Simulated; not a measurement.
Single-point calculation, with input and output: LiGaO2

LiGaO2 (4 atoms in the cell), computed with DFT, PBE, plane waves, PAW, no spin polarisation.

The structure was built on a prototype by a generator; it need not be a known phase. The geometry comes from this level: r2SCAN. It belongs to a series of runs on one base structure; here: accuracy = low. Figures and captions count atoms from 1; the log counts them from 0 in places.

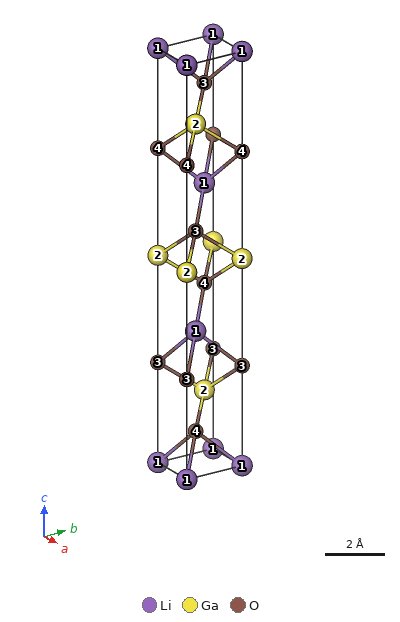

Figure 1. The input geometry (ball-and-stick view of the cell 3 times as large as that of the calculation, set on its symmetry axes, seen slightly off an axis; atoms are numbered from 1 in the order of the input). Near neighbours in the crystal (not all of them lie inside the picture): Li has 6 O at 2.14 Å; Ga has 6 O at 2.00 Å; O has 3 Ga at 2.00 Å and 3 Li at 2.14 Å.

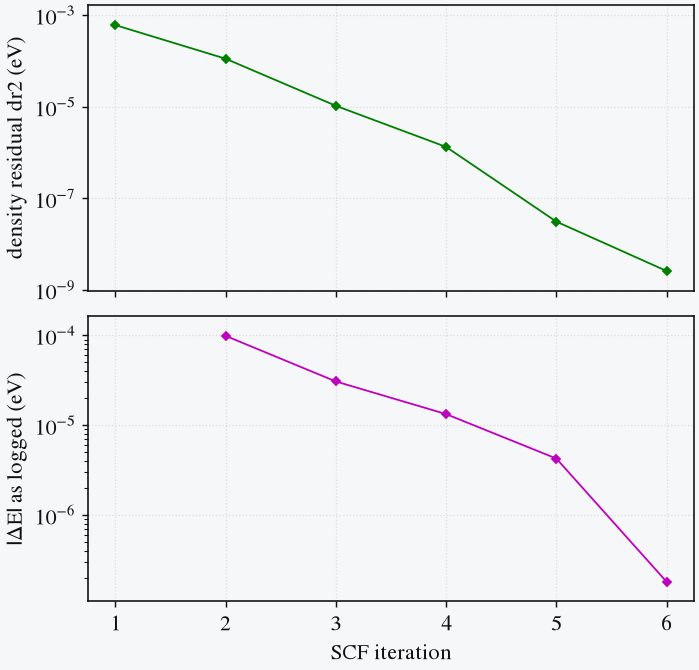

Figure 2. Convergence of the self-consistent field: density residual dr2 and size of the energy change against the SCF iteration. The residual falls at every step.

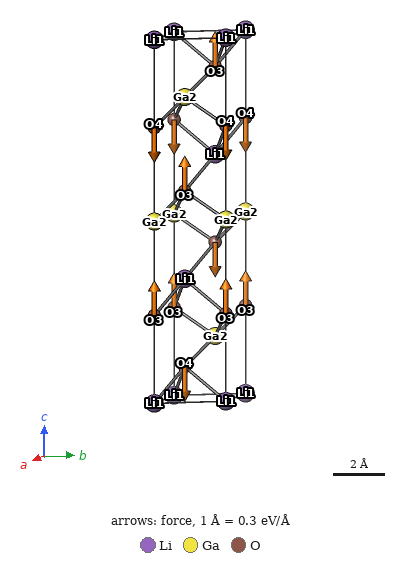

Figure 3. Forces on the atoms as orange arrows (ball-and-stick view of the cell 3 times as large as that of the calculation, set on its symmetry axes, seen slightly off an axis; atoms are numbered from 1 in the order of the input). The largest act on O3, O4 (0.42 eV/Å). The geometry is not a stationary point of this energy.

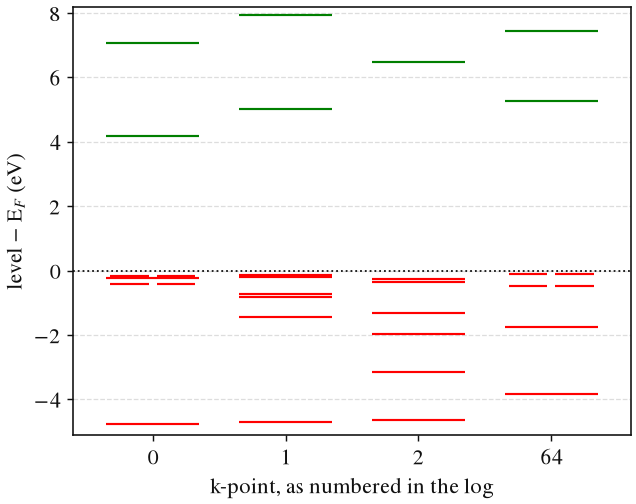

Figure 4. Kohn–Sham levels near the Fermi level (dotted) at the few k-points that the log prints; levels within 0.02 eV of each other stand side by side. Among these points the highest filled and lowest empty levels are 4.30 eV apart; the gap on the full mesh, 4.18 eV, has an edge at a point that isn't printed.

These pictures come from the run below.

### Input
```yaml
crystal:
  lattice:
    - [1.4538406776, 0.8393753066, 4.8023766013]
    - [-1.4538406776, 0.8393753066, 4.8023766013]
    - [0.0, -1.6787506132, 4.8023766013]
  atoms:
    - { symbol: Li, position: [1.0, 0.0, 0.0] }
    - { symbol: Ga, position: [0.5, 0.5, 0.5] }
    - { symbol: O, position: [0.2414855591, 0.2414855591, 0.2414855591] }
    - { symbol: O, position: [0.7585144409, 0.7585144409, 0.7585144409] }
kpoints:
  mp_grid: { grid: [8, 8, 8] }
hamiltonian:
  xc: pbe
scf:
  occupations: { method: fixed }
  n_extra_bands: 5
output:
  forces: true
  stress: true
  eigenvalues: true
accuracy: low
```

Command:
```bash
dft run input.yaml --threads 4 --pin off --max-ram 3686MiB --backend cpu --events-out ev --progress --plain --runs-dir out
```

### Output
```
basis.fft_grid_basis auto: the FFT boxes are laid along the combinations [[1, 0, -1], [0, 1, -1], [0, 0, 1]] of the cell's own vectors, 2.908, 2.908 and 5.087 Å long. The dense box has 20×20×36 points. Along the cell's own vectors, as sized, it would have 36×36×36, 3.24 times as many. Of the 12 symmetry operations that the crystal satisfies within crystal.symmetry.tolerance (time reversal apart; of a slab, those that keep its plane) the dense box along the cell's own vectors carries 12, and the one as laid loses 8 of those. basis.fft_grid_basis: typed keeps the cell's own vectors: state it where this run's energies or levels are differenced outside the engine with another run's, or held beside a run that keeps those vectors.
scf.n_extra_bands = 5 over 14 filled bands (N_el = 28.0): the run solves 19 bands
Engine: dft, x86_64-unknown-linux-gnu
Pseudopotentials: kind: paw
Pseudopotential: Li, paw, valence charge 3, recommended cutoff 420 eV (normal), Li.paw
Pseudopotential: Ga, paw, valence charge 13, recommended cutoff 420 eV (normal), Ga.paw
Pseudopotential: O, paw, valence charge 6, recommended cutoff 420 eV (normal), O.paw
Functional definition: PBE
  parameter kappa = 0.804
  parameter beta = 0.06672455060314922
  exchange = pbe_x(kappa = kappa, mu = beta*pi^2/3)
  correlation = pbe_c(beta = beta)
Crystal: 4 atoms, lattice volume = 35.163 Å³
Basis set: ecut = 420 eV, 677 PW (Γ), FFT grids on a1−a3, a2−a3, a3, exchange–correlation on 40×40×72 points (8 copies of the dense FFT grid, shifted against one another)
Bands: 19, of which v1, the nominal top of the filled ones, is band 14 counted from 1 (13 counted from 0)
Symmetry: 12 space group operations
Space group: R-3m (ITA 166), of the structure as read, at distance tolerance 3.3e-5 Å
k-points: 65 of 512
Non-local potential: Li, projectors of the file, l = 0: 3, l = 1: 2, l = 2: 1
Non-local potential: Ga, projectors of the file, l = 0: 2, l = 1: 2, l = 2: 3, l = 3: 1
Non-local potential: O, projectors of the file, l = 0: 2, l = 1: 2, l = 2: 1
PAW form: soft (Blöchl's): semilocal exchange-correlation on the pseudo side does not see the compensation charge
PAW one-centre angular grid: Li, 110 points (default); XC on 64 Gauss nodes
PAW one-centre angular grid: Ga, 590 points (default); XC on 64 Gauss nodes
PAW one-centre angular grid: O, 110 points (default); XC on 64 Gauss nodes
Initial density: superposition of atomic densities (neutral atoms: chi_scale 0, normalization atom), corrected by the library's trained network
Initial wavefunctions: pseudopotential atomic-orbital guess
Functional: x = pbe(κ = 0.804, μ = 0.2195149727645171), c = pbe(β = 0.06672455060314922)
SCF iter   1: F=—  HF=-5125.394330 eV  |F-HF|=—  |Δ(HF+E_count)|=         —  Δρ=1.49e-3  dr2=6.07e-4  ethr=1.77e-3  ⟨swp⟩=4.0  Hψ=5434  notcnv=0  defer=140
preconditioner: auto → none  [insulator: Δε(μ)=4.172 eV  Ē_g=19.073 eV  n_scr=10 (ndim 8)  ℏωp=31.9 eV  f_vac=0.000  ε∞_Penn≈3.8]
SCF iter   2: F=—  HF=-5125.394429 eV  |F-HF|=—  |Δ(HF+E_count)|=   9.88e-5  Δρ=7.92e-4  dr2=1.12e-4  ethr=2.17e-6  ⟨swp⟩=2.0  Hψ=2141  notcnv=0  defer=195
SCF iter   3: F=—  HF=-5125.394460 eV  |F-HF|=—  |Δ(HF+E_count)|=   3.07e-5  Δρ=3.16e-4  dr2=1.05e-5  ethr=4.00e-7  ⟨swp⟩=2.1  Hψ=1617  notcnv=0  defer=129
SCF iter   4: F=—  HF=-5125.394473 eV  |F-HF|=—  |Δ(HF+E_count)|=   1.33e-5  Δρ=1.10e-4  dr2=1.33e-6  ethr=3.74e-8  ⟨swp⟩=2.0  Hψ=1913  notcnv=0  defer=65
iter 5 did not close the SCF: its close was put off for the readings that it lacked (scf_convergence_deferred on its scf_iter line)
SCF iter   5: F=-5125.394478 eV  HF=-5125.394477 eV  |F-HF|=1.69e-7  |Δ(HF+E_count)|=   4.26e-6  Δρ=1.78e-5  dr2=3.11e-8  ethr=4.74e-9  ⟨swp⟩=2.0  Hψ=1933  notcnv=0  defer=65
SCF iter   6: F=-5125.394478 eV  HF=-5125.394478 eV  |F-HF|=2.30e-9  |Δ(HF+E_count)|=   1.81e-7  Δρ=3.01e-6  dr2=2.60e-9  ethr=1.11e-10  ⟨swp⟩=6.6  Hψ=6213  notcnv=0
SCF 1 converged in 6 iterations: F = -5125.394478 eV  dr2 = 2.60e-9
  greatest PAW one-centre occupation: 1.000 electrons in one spin orbital (limit 2), on the Li atom at site 0 (counted from 0), in its partial waves of l = 0
SCF converged after 6 iterations
Free energy (F): -5125.394478 eV
Harris-Foulkes:  -5125.394478 eV  (|F-HF|=2.30e-9)
Internal energy: -5125.394478 eV  (E = F + TS)
E sigma→0 (E₀):  -5125.394478 eV
Fermi energy:    7.513281 eV
--- Per-component energies (eV) ---
  E_band       = -91.885660
  E_kinetic    = 493.087747
  E_local      = -2718.240926  (includes V_loc(G=0)·N_el)
  E_nonlocal   = 496.755640
  E_hartree    = 1205.381785
  E_xc         = -227.893835
  E_vxc        = -261.395230  (∫ρ·V_xc dr)
  E_paw        = -2336.479441  (= ΣΔE_a)
  E_vpaw       = -512.864106  (= ΣTr[D̂ρ^β])
  E_aug_tail   = 0.004760  (compensation charges beyond the density's cutoff)
  E_ewald      = -2038.010208
  E_smearing   = -0.000000  (= −TS)
  E_closure    = -0.000000  (closes the sum)
  Σ components = -5125.394478   (vs F -5125.394478, Δ=0.00e0)
--- Forces (eV/Å), atoms counted from 1 ---
  atom   1  Li     0.00000000    -0.00000000     0.00000000
  atom   2  Ga     0.00000000     0.00000000    -0.00000000
  atom   3  O      0.00000000    -0.00000000     0.42356001
  atom   4  O      0.00000000     0.00000000    -0.42356001
  max |Σ_I F_I| component: 3.29e-31 eV/Å
--- Stress (GPa, compression-positive) ---
        7.837189       0.000000       0.000000
        0.000000       7.837189       0.000000
        0.000000       0.000000       6.929576
  P = ⅓ Tr σ = 7.5347 GPa (75.347 kbar)
--- Band table (eV; the first three rows and the last of 65) ---
  k-point 0: bands = ["-35.2823", "-10.8790", "-8.9561", "-4.9597", "-4.9597", "-4.8993", "-4.6579", "-4.6579", "2.7375", "7.1132", "7.1132", "7.2950", "7.3351", "7.3351", "11.6940", "14.5700", "20.4782", "21.1594", "21.1594"]
  k-point 1: bands = ["-35.2786", "-10.6914", "-8.9691", "-4.9188", "-4.8939", "-4.8559", "-4.6641", "-4.6287", "2.8086", "6.0695", "6.6866", "6.7901", "7.3240", "7.3629", "12.5423", "15.4404", "19.8231", "20.6907", "21.5239"]
  k-point 2: bands = ["-35.2696", "-10.1925", "-9.0042", "-4.8763", "-4.8453", "-4.7536", "-4.6499", "-4.3967", "2.8689", "4.3745", "5.5526", "6.2108", "7.1583", "7.2643", "13.9912", "16.7918", "18.6578", "20.1279", "21.7117"]
  k-point 64: bands = ["-35.2822", "-10.7639", "-9.1612", "-4.9591", "-4.9591", "-4.8713", "-4.6577", "-4.6577", "3.6704", "5.7625", "7.0345", "7.0345", "7.3979", "7.3979", "12.7890", "14.9563", "20.2005", "21.9473", "21.9473"]
```

### Results in brief

| quantity | value |
| --- | --- |
| outcome | converged |
| space group (tolerance 0.01 Å) | R-3m (166) |
| electrons treated | 28 |
| free energy | −5125.3945 eV |
| Fermi energy | 7.513 eV |
| gap on the k-point mesh | 4.18 eV |
| pressure | 7.53 GPa |
| largest force (length of the vector) | 0.424 eV/Å |
| hardware | 4 threads of Intel Xeon @ 2.50GHz (Skylake/Cascade Lake), 12 GiB of memory available, shared host |
| wall time | 1.2 s (CPU time 3.7 s) |
| peak memory | 0.42 GiB |

### Remarks

Settings chosen away from the usual ones: accuracy = low. The input asks for low accuracy. The cell is under a pressure of 7.5 GPa at this level, so it is not at its equilibrium volume.
